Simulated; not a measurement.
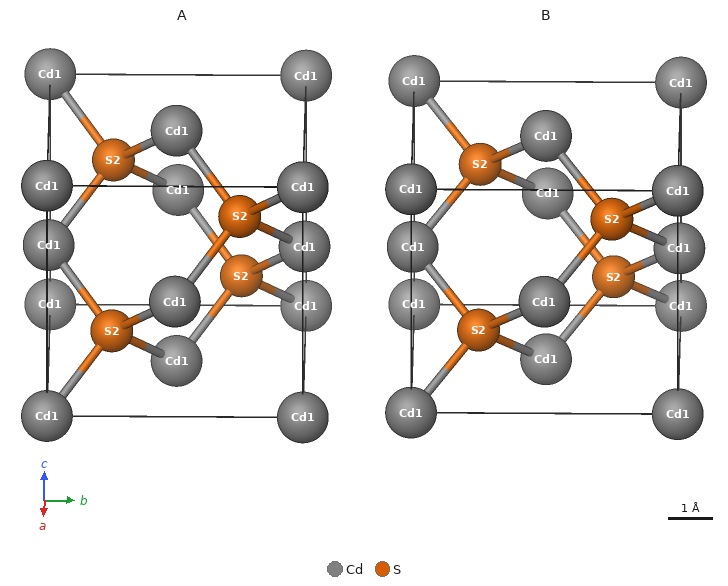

Two geometries of crystalline CdS (built on the zincblende type) at its r2SCAN-relaxed geometry: one is the relaxed structure, the other was perturbed away from it. The picture is a ball-and-stick view of the conventional cell (4 times the calculation's cell), seen from a free direction. Lengths and directions refer to the drawn axes.

All numbers below come from an electronic-structure code, DFT, r2SCAN, plane waves, PAW. Set-up: plane-wave cutoff 500 eV; k-point mesh 8 × 8 × 8; occupations fixed; no spin polarisation.

**Which one is perturbed?**

Structure B is the perturbed one. The cell is strained by +4.2 % along b and −3.0 % across it (volume −1.9 %). The atoms and the free axis were relaxed with r2SCAN under that strain, and this is a single point on that geometry. Some distances before and after: Cd–S 2.545 → 2.532 Å. The space group (tolerance 0.01 Å) goes from F-43m (No. 216) to I-4m2 (No. 119). It costs 7.0 meV per atom. The pressure goes from 0.0 to 1.0 GPa. The principal stresses (compression positive) are 0.0 GPa along b and 1.6 GPa across it. All forces vanish by symmetry.

Of two timed runs behind this (r2SCAN single point; inputs of 2 atoms), the shorter took 4.5 s of wall time and the longer 7.5 s, on 2 threads of Intel Xeon Platinum 8259CL (Skylake/Cascade Lake). The hosts were shared, so the times are rough. The program was a development build.
